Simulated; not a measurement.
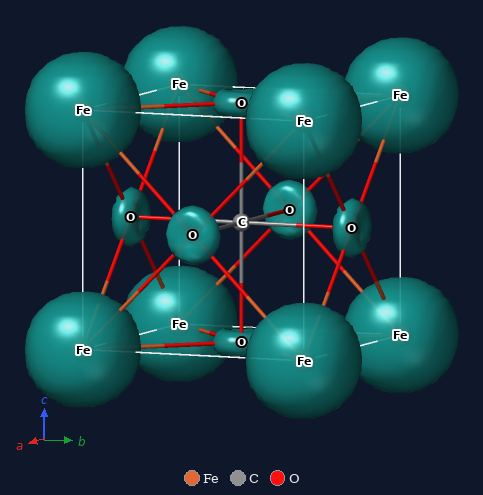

FeCO₃. Isosurfaces of the spin density at +0.3 (teal) and −0.3 e/Å³ (pink), seen slightly off an axis. Sticks mark near contacts.

Space group Pm-3m; started from the cubic perovskite_221 prototype, which need not be the ambient phase; spin-polarised.

Theory: DFT PBEsol, scalar-relativistic, plane waves, PAW.

Core electrons are frozen (PAW), and the valence fields are smoothed inside the atomic spheres.

> Which atoms carry the moments, and with what signs?

The largest spin moments sit on Fe: +3.8 μB in one cell of 5 atoms, with smaller moments on other sites: O (up to +0.21 μB): parallel main moments, as the calculation's own cell holds one site of this kind. The cell of the calculation (5 atoms) carries 4.6 μB of net spin moment. Only one sign reaches the isovalue.

Time and hardware: the PBEsol cell relaxation behind this (5 atoms in its input) needed 44 s on one thread of Arm Neoverse V2, with a peak memory of 0.42 GiB. The host was shared, and the program was a development build.
